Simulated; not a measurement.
## Si: a changed input and its effect

System: Si (Pm-3m, 1 atom in the cell).
Method of run A: DFT, RPBE, plane waves (420 eV) with PAW, scalar-relativistic, no spin polarisation.

Text and figures count atoms from 1; the logs count them from 0 in places.

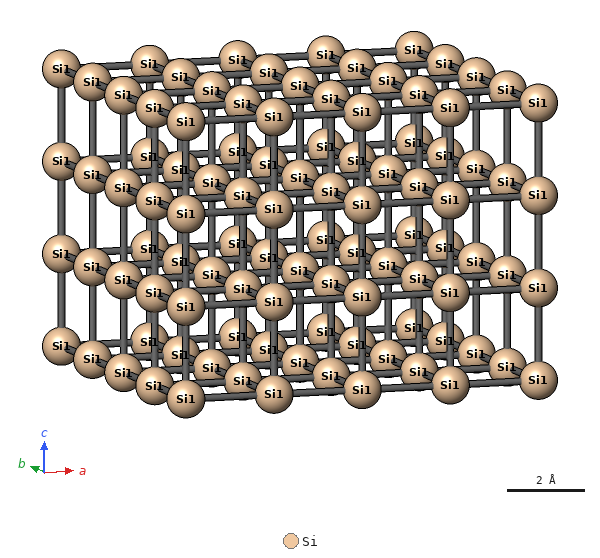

**Figure 1.** The structure (ball-and-stick view of the cell of the calculation, repeated 4 × 4 × 3, seen slightly off an axis; atoms are numbered from 1 in the order of the input). Near neighbours in the crystal (not all of them lie inside the picture): Si has 6 Si at 2.44 Å.

The input, run A:
```yaml
crystal:
  lattice:
    - [2.4357191024, 0.0, 0.0]
    - [0.0, 2.4357191024, 0.0]
    - [0.0, 0.0, 2.4357191024]
  atoms:
    - { symbol: Si, position: [0.0, 0.0, 0.0] }
hamiltonian:
  xc: rpbe
  pseudopotentials:
    kind: paw
    paw:
      Si: "pseudopotentials/Si.paw"
basis:
  ecutwfc: 420
  fft_grid_basis: typed
kpoints:
  mp_grid: { grid: [14, 14, 14], shift: [0, 0, 0] }
magnetization:
  spin_polarized: false
scf:
  occupations: { method: fermi_dirac, width: 0.1 }
  lower_state_search: "off"
output:
  stress: true
```

Hardware: 2 threads of an Arm (aarch64) CPU, shared host.

Output, shortened to warnings, some set-up lines, iterations and results (run A):
```
Basis set: ecut = 420 eV, 257 PW (Γ)
Symmetry: 48 space group operations
k-points: 120 of 2744
Initial density: superposition of atomic densities (neutral atoms: chi_scale 0, normalization atom), corrected by the library's trained network
[...]
SCF iter   1: F=—  HF=-638.436311 eV  |F-HF|=—  |Δ(HF+E_count)|=         —  Δρ=1.99e-3  dr2=5.59e-4  ethr=1.77e-3  ⟨swp⟩=5.3  Hψ=6842  notcnv=0
SCF iter   2: F=—  HF=-638.436279 eV  |F-HF|=—  |Δ(HF+E_count)|=   3.21e-5  Δρ=9.26e-4  dr2=1.15e-4  ethr=1.40e-5  ⟨swp⟩=1.8  Hψ=1804  notcnv=0
SCF iter   3: F=—  HF=-638.436297 eV  |F-HF|=—  |Δ(HF+E_count)|=   1.79e-5  Δρ=8.27e-5  dr2=8.01e-7  ethr=2.87e-6  ⟨swp⟩=2.2  Hψ=970  notcnv=0
SCF iter   4: F=—  HF=-638.436298 eV  |F-HF|=—  |Δ(HF+E_count)|=   1.20e-6  Δρ=2.07e-5  dr2=4.40e-8  ethr=2.00e-8  ⟨swp⟩=2.4  Hψ=972  notcnv=0
SCF iter   5: F=-638.436298 eV  HF=-638.436298 eV  |F-HF|=7.95e-10  |Δ(HF+E_count)|=   6.55e-8  Δρ=5.93e-6  dr2=5.45e-9  ethr=1.10e-9  ⟨swp⟩=2.3  Hψ=977  notcnv=0
SCF iter   6: F=-638.436298 eV  HF=-638.436298 eV  |F-HF|=1.02e-12  |Δ(HF+E_count)|=   1.37e-9  Δρ=5.68e-7  dr2=5.13e-11  ethr=1.36e-10  ⟨swp⟩=1.1  Hψ=2052  notcnv=0
SCF 1 converged in 6 iterations: F = -638.436298 eV  dr2 = 5.13e-11
SCF converged after 6 iterations
Free energy (F): -638.436298 eV
Harris-Foulkes:  -638.436298 eV  (|F-HF|=1.02e-12)
Internal energy: -638.424129 eV  (E = F + TS)
E sigma→0 (E₀):  -638.430213 eV
Entropy (-TS):   -0.012169 eV (-12.169 meV/atom)
Fermi energy:    10.491718 eV
--- Per-component energies (eV) ---
  E_band       = 18.951089
  E_kinetic    = 42.535361
  E_local      = -1.837920  (includes V_loc(G=0)·N_el)
  E_nonlocal   = 25.677470
  E_hartree    = 1.433661
  E_xc         = -56.496741
  E_vxc        = -48.297909  (∫ρ·V_xc dr)
  E_paw        = -515.522198  (= ΣΔE_a)
  E_vpaw       = -1.993254  (= ΣTr[D̂ρ^β])
  E_aug_tail   = 0.000007  (compensation charges beyond the density's cutoff)
  E_ewald      = -134.189785
  E_core_change = -0.023983  (= ΣΔE_core)
  E_smearing   = -0.012169  (= −TS)
  E_closure    = 0.000000  (closes the sum)
  Σ components = -638.436298   (vs F -638.436298, Δ=0.00e0)
--- Stress (GPa, compression-positive) ---
       17.267327       0.000000       0.000000
       -0.000000      17.267327       0.000000
        0.000000      -0.000000      17.267327
  P = ⅓ Tr σ = 17.2673 GPa (172.673 kbar)
```

For run B the input was changed thus:
```diff
-    - [2.4357191024, 0.0, 0.0]
-    - [0.0, 2.4357191024, 0.0]
-    - [0.0, 0.0, 2.4357191024]
+    - [2.6396052632, 0.0, 0.0]
+    - [0.0, 2.6396052632, 0.0]
+    - [0.0, 0.0, 2.6396052632]
```

How does run B compare with run A?

With the same functional and potentials, run B lies 42.0 meV per atom lower. The pressure goes from 17.27 to −8.39 GPa. The volume per atom goes from 14.45 to 18.39 Å³. The number of SCF iterations is the same. The plane waves at Γ go from 257 to 365.

Output, shortened to warnings, some set-up lines, iterations and results (run B):
```
Basis set: ecut = 420 eV, 365 PW (Γ)
Symmetry: 48 space group operations
k-points: 120 of 2744
Initial density: superposition of atomic densities (neutral atoms: chi_scale 0, normalization atom), corrected by the library's trained network
[...]
SCF iter   1: F=—  HF=-638.478488 eV  |F-HF|=—  |Δ(HF+E_count)|=         —  Δρ=2.07e-3  dr2=9.60e-4  ethr=1.77e-3  ⟨swp⟩=5.0  Hψ=6736  notcnv=0
SCF iter   2: F=—  HF=-638.478332 eV  |F-HF|=—  |Δ(HF+E_count)|=   1.56e-4  Δρ=1.07e-3  dr2=2.60e-4  ethr=2.40e-5  ⟨swp⟩=1.7  Hψ=1796  notcnv=0
SCF iter   3: F=—  HF=-638.478324 eV  |F-HF|=—  |Δ(HF+E_count)|=   7.67e-6  Δρ=2.15e-4  dr2=1.19e-5  ethr=6.49e-6  ⟨swp⟩=2.5  Hψ=964  notcnv=0
SCF iter   4: F=—  HF=-638.478319 eV  |F-HF|=—  |Δ(HF+E_count)|=   5.70e-6  Δρ=1.99e-5  dr2=3.05e-8  ethr=2.97e-7  ⟨swp⟩=2.0  Hψ=958  notcnv=0
SCF iter   5: F=-638.478319 eV  HF=-638.478319 eV  |F-HF|=2.46e-9  |Δ(HF+E_count)|=   1.46e-7  Δρ=2.50e-6  dr2=9.51e-10  ethr=7.62e-10  ⟨swp⟩=2.0  Hψ=971  notcnv=0
SCF iter   6: F=-638.478319 eV  HF=-638.478319 eV  |F-HF|=2.10e-11  |Δ(HF+E_count)|=   2.88e-9  Δρ=8.38e-7  dr2=1.89e-10  ethr=2.38e-11  ⟨swp⟩=1.0  Hψ=2058  notcnv=0
SCF 1 converged in 6 iterations: F = -638.478319 eV  dr2 = 1.89e-10
SCF converged after 6 iterations
Free energy (F): -638.478319 eV
Harris-Foulkes:  -638.478319 eV  (|F-HF|=2.10e-11)
Internal energy: -638.464441 eV  (E = F + TS)
E sigma→0 (E₀):  -638.471380 eV
Entropy (-TS):   -0.013878 eV (-13.878 meV/atom)
Fermi energy:    7.320378 eV
--- Per-component energies (eV) ---
  E_band       = 9.922759
  E_kinetic    = 38.017055
  E_local      = -9.800597  (includes V_loc(G=0)·N_el)
  E_nonlocal   = 24.645873
  E_hartree    = 2.206520
  E_xc         = -54.552297
  E_vxc        = -45.689554  (∫ρ·V_xc dr)
  E_paw        = -515.132208  (= ΣΔE_a)
  E_vpaw       = -1.663100  (= ΣTr[D̂ρ^β])
  E_aug_tail   = 0.000007  (compensation charges beyond the density's cutoff)
  E_ewald      = -123.824811
  E_core_change = -0.023983  (= ΣΔE_core)
  E_smearing   = -0.013878  (= −TS)
  E_closure    = 0.000000  (closes the sum)
  Σ components = -638.478319   (vs F -638.478319, Δ=0.00e0)
--- Stress (GPa, compression-positive) ---
       -8.390700       0.000000       0.000000
       -0.000000      -8.390700      -0.000000
        0.000000       0.000000      -8.390700
  P = ⅓ Tr σ = -8.3907 GPa (-83.907 kbar)
```

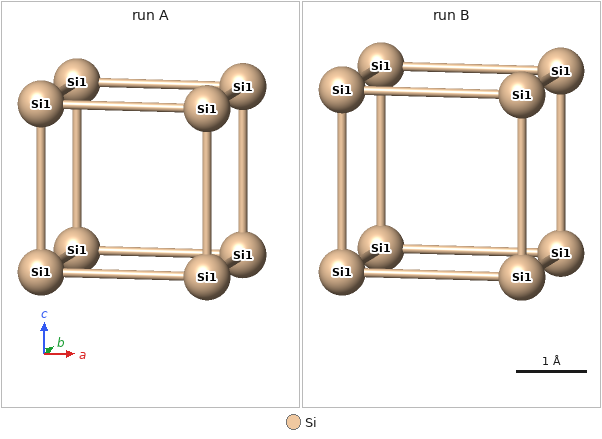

**Figure 2.** The two input geometries at one scale (ball-and-stick view of the cell of the calculation, seen slightly off an axis). No atom moves by more than 0.005 Å relative to the cell. The drawn cell changes as follows: a = b = c 2.436 → 2.640 Å (+8.4 %); the volume changes by +27.3 %. Among the contacts that change: Si1–Si1 2.436 → 2.640 Å.

The two runs side by side:

| quantity | run A | run B |
| --- | --- | --- |
| outcome | converged | converged |
| free energy per atom (eV) | −638.4363 | −638.4783 |
| energy per atom, smearing taken to zero (eV) | −638.4302 | −638.4714 |
| pressure (GPa) | 17.27 | −8.39 |
| volume per atom (Å³) | 14.45 | 18.39 |
| SCF iterations | 6 | 6 |
| irreducible k-points | 120 | 120 |
| plane waves at Γ | 257 | 365 |
| wall time (shared host) | 0.51 s | 0.54 s |

For run A: The cell is under a pressure of 17.3 GPa at this level, so it is not at its volume of zero pressure. For run B: The cell is under a tension of 8.4 GPa at this level, so it is not at its volume of zero pressure.
